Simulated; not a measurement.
# Single-point calculation, with input and output: ZrSe$_{2}$

- system: ZrSe$_{2}$ (3 atoms in the cell)
- method: DFT, PBEsol, plane waves, PAW, no spin polarisation

The structure was built on a prototype by a generator. Some settings of this run were made unusual or wrong on purpose. The geometry comes from this level: r2scan-rvv10. Figures and captions count atoms from 1; the log counts them from 0 in places.

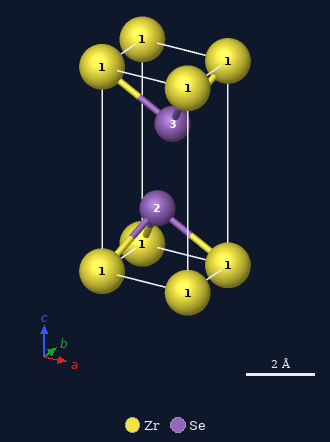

Figure 1. The structure as given in the input (ball-and-stick view of the cell of the calculation, seen slightly off an axis; atoms are numbered from 1 in the order of the input). An atom can appear more than once, as a periodic image.

Input:
```yaml
crystal:
  lattice:
    - [3.7881123196, 0.0, 0.0]
    - [-1.8940561598, 3.2806015011, 0.0]
    - [0.0, 0.0, 6.1800627021]
  atoms:
    - { symbol: Zr, position: [0.0, 0.0, 0.0] }
    - { symbol: Se, position: [0.3333333333, 0.6666666667, 0.2538098226] }
    - { symbol: Se, position: [0.6666666667, 0.3333333333, 0.7461901774] }
kpoints:
  mp_grid: { grid: [6, 6, 4] }
hamiltonian:
  xc: pbesol
scf:
  occupations: { method: gaussian, width: 1.5 }
  n_extra_bands: 4
output:
  forces: true
  stress: true
  eigenvalues: true
```

Run on 4 threads of Arm Neoverse N1, 98 GiB of memory available, shared host.

Run as:
```bash
dft run input.yaml --threads 4 --pin off --max-ram 3686MiB --backend cpu --events-out ev --progress --plain --runs-dir out
```

The program's output:
```
scf.n_extra_bands = 4 over 22 filled bands (N_el = 44.0): the run solves 26 bands
Engine: dft, aarch64-unknown-linux-gnu
Pseudopotentials: kind: paw
Pseudopotential: Zr, paw, valence charge 12, recommended cutoff 420 eV (normal), Zr.paw
Pseudopotential: Se, paw, valence charge 16, recommended cutoff 420 eV (normal), Se.paw
Functional definition: PBEsol
  exchange = pbesol_x
  correlation = pbesol_c
Crystal: 3 atoms, lattice volume = 76.801 Å³
Basis set: ecut = 420 eV, 1521 PW (Γ), exchange–correlation on 54×54×90 points (8 copies of the dense FFT grid, shifted against one another)
Bands: 26, of which v1, the nominal top of the filled ones, is band 22 counted from 1 (21 counted from 0)
Symmetry: 12 space group operations
Space group: P-3m1 (ITA 164), of the structure as read, at distance tolerance 4.3e-5 Å
k-points: 24 of 144
Non-local potential: Zr, projectors of the file, l = 0: 3, l = 1: 2, l = 2: 2, l = 3: 2
Non-local potential: Se, projectors of the file, l = 0: 2, l = 1: 2, l = 2: 3, l = 3: 1
PAW form: soft (Blöchl's): semilocal exchange-correlation on the pseudo side does not see the compensation charge
PAW frozen core: Zr, regenerated for the run's functional, and the local potential with it (the file was generated under x = pbe(κ = 0.804, μ = 0.2195149727645171), c = pbe(β = 0.06672455060314922))
PAW frozen core: Se, regenerated for the run's functional, and the local potential with it (the file was generated under x = pbe(κ = 0.804, μ = 0.2195149727645171), c = pbe(β = 0.06672455060314922))
PAW one-centre angular grid: Zr, 590 points (default); XC on 64 Gauss nodes
PAW one-centre angular grid: Se, 590 points (default); XC on 64 Gauss nodes
Initial density: superposition of atomic densities (neutral atoms: chi_scale 0, normalization atom), corrected by the library's trained network
Initial wavefunctions: pseudopotential atomic-orbital guess
Functional: x = pbesol(κ = 0.804, μ = 0.12345679012345678), c = pbesol(β = 0.046)
SCF iter   1: F=—  HF=-14981.629420 eV  |F-HF|=—  |Δ(HF+E_count)|=         —  Δρ=1.30e-2  dr2=3.32e-1  ethr=1.77e-3  ⟨swp⟩=4.8  Hψ=2361  notcnv=0
preconditioner: auto → LDOS  [metal: Δε(μ)=0.227 eV  Ē_g=7.407 eV  σ=1.500 eV  W_gap=0.09  n_scr=22 (ndim 8)  ℏωp=16.9 eV  f_vac=0.059  D(μ)=1.44/eV (n_scr^D=2)  β→1.0]
SCF iter   2: F=—  HF=-14981.583681 eV  |F-HF|=—  |Δ(HF+E_count)|=   4.57e-2  Δρ=5.43e-3  dr2=5.45e-2  ethr=7.55e-4  ⟨swp⟩=2.2  Hψ=924  notcnv=0
SCF iter   3: F=—  HF=-14981.573643 eV  |F-HF|=—  |Δ(HF+E_count)|=   1.00e-2  Δρ=1.19e-3  dr2=3.41e-3  ethr=1.24e-4  ⟨swp⟩=3.0  Hψ=1339  notcnv=0
SCF iter   4: F=—  HF=-14981.572813 eV  |F-HF|=—  |Δ(HF+E_count)|=   8.30e-4  Δρ=2.51e-4  dr2=6.97e-5  ethr=7.74e-6  ⟨swp⟩=2.6  Hψ=1151  notcnv=0
SCF iter   5: F=—  HF=-14981.572793 eV  |F-HF|=—  |Δ(HF+E_count)|=   1.92e-5  Δρ=4.46e-5  dr2=1.79e-6  ethr=1.58e-7  ⟨swp⟩=2.0  Hψ=835  notcnv=0
SCF iter   6: F=—  HF=-14981.572793 eV  |F-HF|=—  |Δ(HF+E_count)|=   3.12e-7  Δρ=1.57e-5  dr2=1.47e-7  ethr=2.27e-10  ⟨swp⟩=6.3  Hψ=3010  notcnv=0
SCF iter   7: F=-14981.572793 eV  HF=-14981.572793 eV  |F-HF|=8.59e-10  |Δ(HF+E_count)|=   3.93e-8  Δρ=2.13e-6  dr2=2.72e-9  ethr=2.27e-10  ⟨swp⟩=4.2  Hψ=2148  notcnv=0
SCF 1 converged in 7 iterations: F = -14981.572793 eV  dr2 = 2.72e-9
  greatest PAW one-centre occupation: 1.000 electrons in one spin orbital (limit 2), on the Se atom at site 2 (counted from 0), in its partial waves of l = 2
```

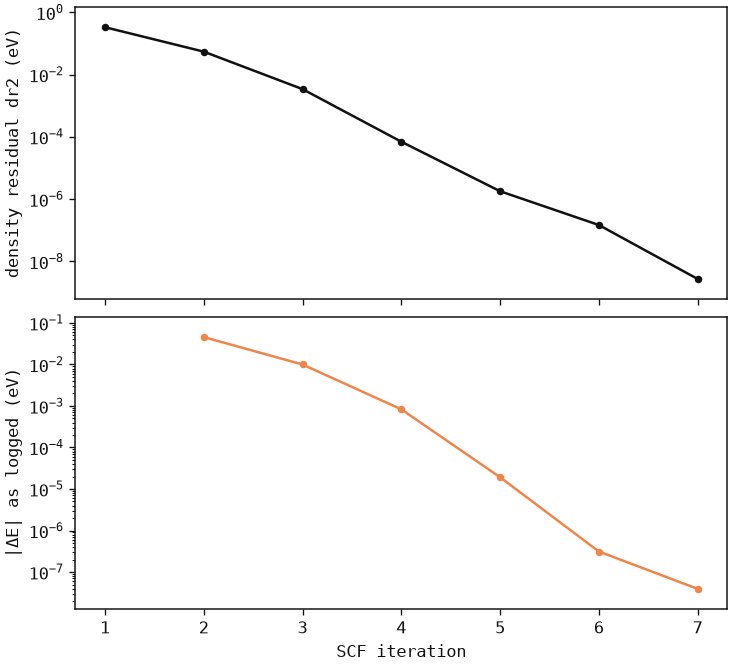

Figure 2. Convergence of the self-consistent field: density residual dr2 and size of the energy change against the SCF iteration. The residual falls at every step.

```
SCF converged after 7 iterations
Free energy (F): -14981.572793 eV
Harris-Foulkes:  -14981.572793 eV  (|F-HF|=8.59e-10)
Internal energy: -14980.135166 eV  (E = F + TS)
E sigma→0 (E₀):  -14980.853979 eV
Entropy (-TS):   -1.437627 eV (-479.209 meV/atom)
Fermi energy:    8.840440 eV
--- Per-component energies (eV) ---
  E_band       = -899.285667
  E_kinetic    = 570.276020
  E_local      = -5843.188144  (includes V_loc(G=0)·N_el)
  E_nonlocal   = -1105.020330
  E_hartree    = 2755.178314
  E_xc         = -367.334068
  E_vxc        = -386.765456  (∫ρ·V_xc dr)
  E_paw        = -6635.132935  (= ΣΔE_a)
  E_vpaw       = 355.057217  (= ΣTr[D̂ρ^β])
  E_aug_tail   = -0.001175  (compensation charges beyond the density's cutoff)
  E_ewald      = -4357.095467
  E_core_change = 2.182621  (= ΣΔE_core)
  E_smearing   = -1.437627  (= −TS)
  E_closure    = -0.000000  (closes the sum)
  Σ components = -14981.572793   (vs F -14981.572793, Δ=0.00e0)
--- Forces (eV/Å), atoms counted from 1 ---
  atom   1  Zr     0.00000000     0.00000000     0.00000000
  atom   2  Se     0.00000000    -0.00000000     0.17998013
  atom   3  Se    -0.00000000     0.00000000    -0.17998013
  max |Σ_I F_I| component: 6.94e-18 eV/Å
--- Stress (GPa, compression-positive) ---
       -1.540293       0.000000       0.000000
        0.000000      -1.540293       0.000000
        0.000000       0.000000       0.531316
  P = ⅓ Tr σ = -0.8498 GPa (-8.498 kbar)
--- Band table (eV; the first three rows and the last of 24) ---
  k-point 0: bands = ["-40.2774", "-38.4357", "-38.4357", "-38.4354", "-38.4354", "-38.4317", "-38.4314", "-38.4254", "-38.4254", "-38.4254", "-38.4254", "-18.3682", "-18.2807", "-18.2807", "-4.6236", "-3.3709", "3.9099", "6.0743", "6.0743", "8.6022", "8.6022", "8.6242", "9.9411", "9.9411", "10.3455", "13.0273"]
  k-point 1: bands = ["-40.2774", "-38.4357", "-38.4357", "-38.4354", "-38.4354", "-38.4316", "-38.4315", "-38.4255", "-38.4255", "-38.4253", "-38.4253", "-18.3684", "-18.2807", "-18.2807", "-4.5056", "-3.5485", "4.3560", "6.1022", "6.1022", "7.5740", "8.5075", "8.5075", "9.9248", "9.9248", "10.6279", "13.2377"]
  k-point 2: bands = ["-40.2774", "-38.4357", "-38.4357", "-38.4354", "-38.4354", "-38.4316", "-38.4315", "-38.4255", "-38.4255", "-38.4253", "-38.4253", "-18.3686", "-18.2807", "-18.2807", "-4.3239", "-3.7875", "5.1114", "6.1314", "6.1314", "6.4437", "8.4156", "8.4156", "9.9080", "9.9080", "10.7254", "13.4629"]
  k-point 23: bands = ["-40.2665", "-38.4357", "-38.4356", "-38.4356", "-38.4317", "-38.4311", "-38.4311", "-38.4251", "-38.4251", "-38.4251", "-38.4247", "-18.4157", "-18.4157", "-18.3134", "-3.4220", "-3.4220", "4.9325", "4.9325", "5.3278", "6.2148", "6.6644", "6.6644", "10.6881", "10.9888", "10.9888", "13.7324"]
```

Outcome:

| quantity | value |
| --- | --- |
| outcome | converged |
| space group (tolerance 0.01 Å) | P-3m1 (164) |
| electrons treated | 44 |
| free energy | −14981.5728 eV |
| Fermi energy | 8.840 eV |
| band gap | 0.49 eV |
| pressure | −0.85 GPa |
| largest force (length of the vector) | 0.180 eV/Å |
| wall time | 2.1 s (CPU time 6.7 s) |
| peak memory | 0.4 GiB |

Some settings of this run were drawn to be unusual or wrong. It converged; results that depend on the unusual settings are not reference values.
